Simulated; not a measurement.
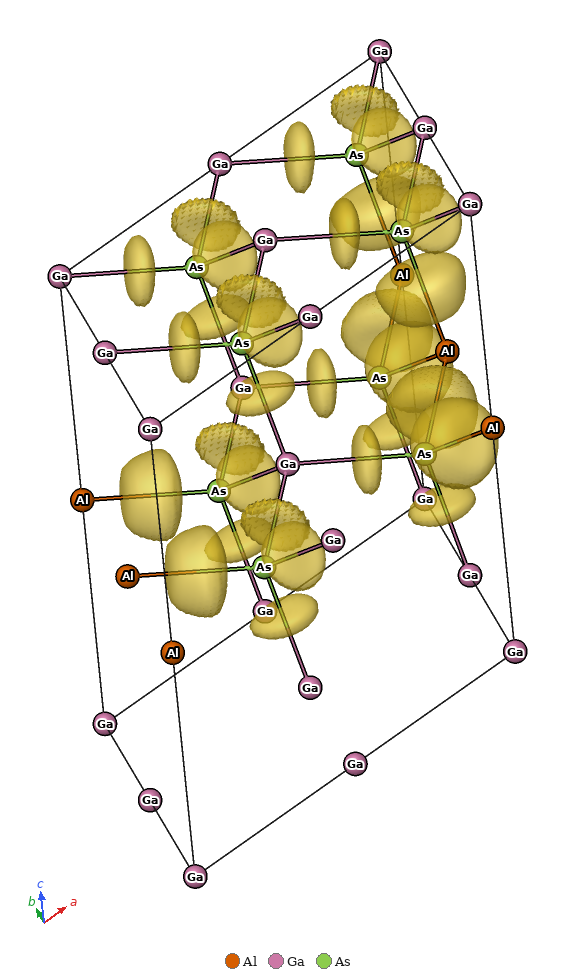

The picture shows: AlGa3As4. Isosurface of the ELF at 0.7 (yellow), seen at an oblique angle. Only the valence region is drawn (cores and ρ < 0.01 e/Å³ removed). Sticks mark near contacts.

Space group Cm (the run itself found P1); a generated structure, not necessarily the stable one.

Computed with an electronic-structure code, DFT PBE, scalar-relativistic, plane waves, PAW.

In a PAW calculation such maps are meaningful between the atoms, not at the nuclei.

> What do the ELF domains correspond to?

The surface consists of eight regions between bonded Al–As atoms (shared pairs) and 24 regions between bonded As–Ga atoms (shared pairs), counted in one cell of 16 atoms. Any copies at cell faces, edges or corners count once. Along the contacts the grid gives the following. Al–As (2.48 Å): the ELF peaks at about 0.95 between the atoms (localised, covalent bonding). Ga–As (2.48 Å): the ELF peaks at about 0.80 between the atoms: a shared electron pair.

> Does the calculation give a band gap?

It is gapped, with a Kohn–Sham gap of 0.45 eV on the k-point mesh (the band edges may lie off the mesh, which would make the gap smaller).

Run time: the PBE single point behind this (16 atoms in its input) took 2.7 min of wall time on 4 threads of Arm Neoverse V1, with a peak memory of 2.3 GiB. Launch command: `dft run input.yaml --threads 4 --pin off --max-ram 9216MiB --backend cpu --events-out ev --progress --plain --runs-dir out`. The host was shared with other jobs. The program was a development build.
